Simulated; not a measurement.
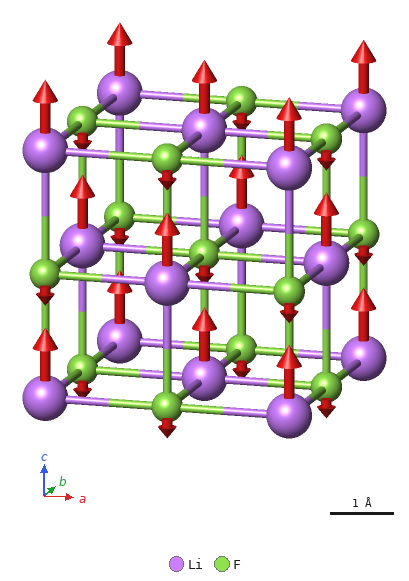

The lowest optical mode of crystalline LiF (a generated structure), space group Fm-3m (No. 225), at the zone centre. The red arrows give the relative displacements of the atoms. The picture is a ball-and-stick view of the conventional cell (4 times the calculation's cell), seen slightly off an axis. Lengths and directions refer to the drawn axes.

Level of theory: DFT PBE, scalar-relativistic, plane waves, PAW.

Input file:
```yaml
crystal:
  lattice:
    - [0.0, 2.0340121586, 2.0340121586]
    - [2.0340121586, 0.0, 2.0340121586]
    - [2.0340121586, 2.0340121586, 0.0]
  atoms:
    - { symbol: Li, position: [0.0, 0.0, 0.0] }
    - { symbol: F, position: [0.5, 0.5, 0.5] }
basis:
  ecutwfc: 420
kpoints:
  mp_grid: { grid: [12, 12, 12] }
hamiltonian:
  xc: pbe
scf:
  occupations: { method: fixed }
output:
  eigenvalues: true
phonons:
  method: dfpt
  dielectric: true
  rigid_motions: translations
  eigenvectors: true
  qmesh: [4, 4, 4]
  temperatures: { t_max: 1000, t_step: 100 }
  qpath:
    path:
      - [[0.0, 0.0, 0.0], [0.5, 0.0, 0.5], [0.625, 0.25, 0.625]]
      - [[0.375, 0.375, 0.75], [0.0, 0.0, 0.0], [0.5, 0.5, 0.5], [0.5, 0.25, 0.75], [0.5, 0.0, 0.5]]
    npoints: 8
```

Run as
```bash
dft run input.yaml --threads 1 --pin off --max-ram 2560MiB --backend cpu --events-out ev --progress --plain --runs-dir out
```

Frequencies are those without the non-analytic (LO–TO) term.

**Is this crystal at a minimum with respect to the drawn distortion?**

Yes: this softest mode has a real frequency, and so have all others here. That speaks for this wave vector alone: the rest of the zone isn't judged here. This is the T₁u mode (triply degenerate; one member of the set is drawn) at 33.0 meV, the only optical level, infrared-active by symmetry. The Li sublattice moves against the F sublattice, along c; it stretches short F–Li bonds (2.03 Å); the kinetic energy is shared as Li 73 %, F 27 %. Its infrared intensity is 15 (D/Å)²/amu for the set. The value is the transverse one; the longitudinal partner lies at 619 cm⁻¹.

Cost: the PBE phonon run behind this needed 2.6 min of wall time on one thread of Arm Neoverse V1, with a peak memory of 0.85 GiB. The host was shared, so the time is rough. The program was a development build.
